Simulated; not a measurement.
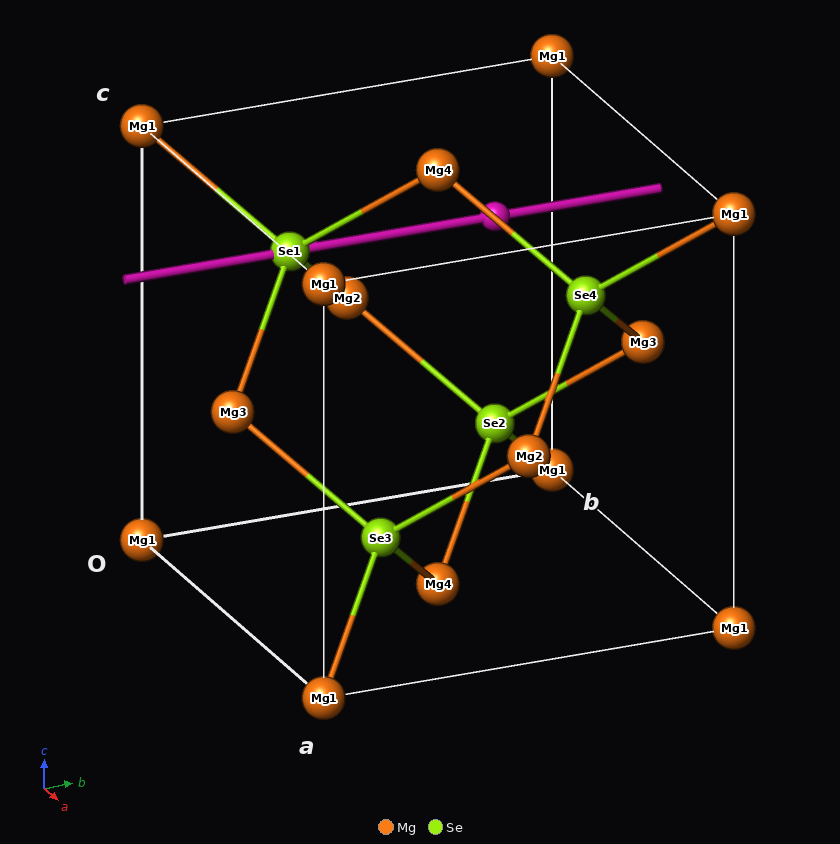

The coloured rod is the axis of a symmetry operation of the crystal, the small sphere its inversion point. Crystal: MgSe, the end point of a relaxation with DFT, LDA, plane waves, PAW; the starting structure was generated, so it need not be a known form of this composition. Geometry calculated from the standardised cell; symmetry tolerance 0.002 Å.

a = 5.871 Å, b = 5.871 Å, c = 5.871 Å, α = 90.00°, β = 90.00°, γ = 90.00°.

```json
{"atom": "Mg1", "x": "0.0000", "y": "0.0000", "z": "0.0000"}
{"atom": "Se1", "x": "0.2500", "y": "0.2500", "z": "0.7500"}
{"atom": "Mg2", "x": "0.0000", "y": "0.5000", "z": "0.5000"}
{"atom": "Se2", "x": "0.2500", "y": "0.7500", "z": "0.2500"}
{"atom": "Mg3", "x": "0.5000", "y": "0.0000", "z": "0.5000"}
{"atom": "Se3", "x": "0.7500", "y": "0.2500", "z": "0.2500"}
{"atom": "Mg4", "x": "0.5000", "y": "0.5000", "z": "0.0000"}
{"atom": "Se4", "x": "0.7500", "y": "0.7500", "z": "0.7500"}
```

Take the operation x, y, z → −z+1, −y+3/2, x+1/2.

What kind of operation is it, and where does it lie?

Answer. It is a −4 rotoinversion axis with its inversion point at (1/4, 3/4, 3/4), along [0 1 0].

Onto which atom does it carry each atom (up to whole multiples of a, b and c)?

Answer. Mg1 → Mg2, Se1 → Se1, Mg2 → Mg3, Se2 → Se4, Mg3 → Mg4, Se3 → Se3, Mg4 → Mg1, Se4 → Se2.

The LDA relaxation behind this (2 atoms in its input) took 4.5 s (wall time) on 2 threads of Intel Xeon Platinum 8375C (Ice Lake). Launch command: `dft run input.yaml --threads 2 --pin off --max-ram 2211MiB --backend cpu --events-out ev --progress --plain --runs-dir out`. The host was shared, and the program was a development build.
